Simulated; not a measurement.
```
Si O
1.0
     8.80035    0.00000   -0.00077
     0.00000    2.72857    0.00000
    -1.13804    0.00000    4.42249
Si O
4 8
Cartesian
  0.1053 1.3643 3.6860
  4.5055 0.0000 3.6856
  3.1568 0.0000 0.7361
  7.5570 1.3643 0.7358
  2.0726 1.3643 0.9405
  6.4728 0.0000 0.9401
  -0.5690 1.3643 2.2112
  3.8312 0.0000 2.2109
  1.1895 0.0000 3.4816
  5.5897 1.3643 3.4813
  0.0000 0.0000 0.0000
  4.4002 1.3643 -0.0004
```

Space group C2/m; a structure generated by program, which may or may not match a known phase.

These are results of DFT PBE, scalar-relativistic, plane waves, PAW, not measurements.

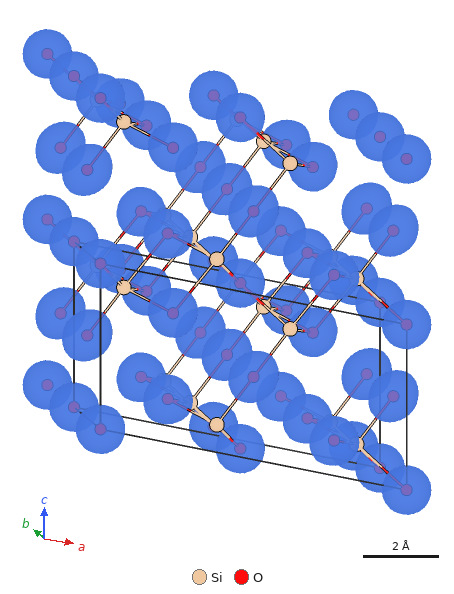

SiO2. Isosurface of the valence pseudo-density at 1.5 e/Å³ (blue), seen slightly off an axis. Sticks mark near contacts.

The density is the valence pseudo-density of a PAW calculation; it isn't the true density close to the nuclei.

Which contacts does the surface bridge?

At this value the density breaks into separate islands; it holds about 50 % of the electrons treated as valence. It bridges none of the near contacts. It is pinched off along the shortest Si–O (1.62 Å), Si–O (1.75 Å) and Si–O (1.87 Å) contacts. On the grid the lowest density along these lines, outside the cores, is 1 e/Å³ (Si–O, 1.62 Å), 0.72 e/Å³ (Si–O, 1.75 Å) and 0.54 e/Å³ (Si–O, 1.87 Å).

Run time: the PBE cell relaxation behind this (6 atoms in its input) took 28 s (wall time) on one thread of Intel Xeon Platinum 8488C (Sapphire Rapids), with a peak memory of 0.52 GiB. The command was `dft run input.yaml --threads 1 --pin off --max-ram 2560MiB --backend cpu --events-out ev --progress --plain --runs-dir out`. The host was shared, so the time is rough. The program was a development build.
